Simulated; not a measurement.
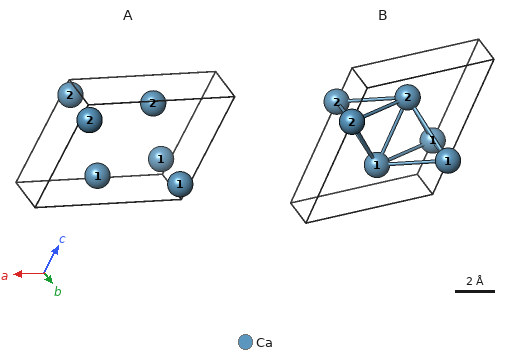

Two geometries of a crystal of Ca (built on the O_12 type) (coarse preliminary run), drawn at one scale. One is the start of a relaxation, the other its converged end. A ball-and-stick model of the conventional cell (2 times the calculation's cell), seen from a free direction. Lengths and directions refer to the drawn axes.

Computed with DFT PBE, scalar-relativistic, plane waves, PAW. Set-up: plane-wave cutoff 420 eV; k-point mesh 4 × 4 × 4; occupations gaussian; smearing width 0.1 eV; no spin polarisation; cell and atoms relaxed; force threshold 0.04 eV/Å; at most 70 steps.

Which geometry has the lower energy?

Structure B is the relaxed one. Case: O type (C2/m, No. 12). After 12 accepted moves (15 points after the start) the energy has fallen by 6327 meV per atom. The largest force component goes from 34 to 0.0034 eV/Å. The pressure goes from 25.55 to 0.04 GPa. The line search rejected the trial step at point 11 of the run, counted from 0. At 2 points the geometry stayed and the basis and grid were re-selected for the new cell (energy shift of 6.8 meV per atom at most each time). The largest moves relative to the cell, 1.06 Å, are those of Ca1 and Ca2. Ca1 goes along [−1 0 2]. The volume changes by −16.0 %, with a 7.707 → 6.772 Å (−12.1 %), b 4.891 → 3.908 Å (−20.1 %), c 6.036 → 7.761 Å (+28.6 %), β 117.7° → 124.5°. Some distances before and after: Ca1–Ca2 1.641 → 3.878 Å, Ca1–Ca2 (another image) 4.951 → 3.931 Å, Ca1–Ca1 4.891 → 3.908 Å, Ca1–Ca2 (another image) 4.729 → 3.883 Å. New near contacts form: Ca1–Ca2 (4.73 → 3.88 Å), Ca1–Ca2 (4.95 → 3.93 Å). The space group, which depends on the tolerance, stays C2/m (No. 12).

The PBE cell relaxation behind this (2 atoms in its input) needed 14 s of wall time on one thread (processor not recorded). The program was a development build.
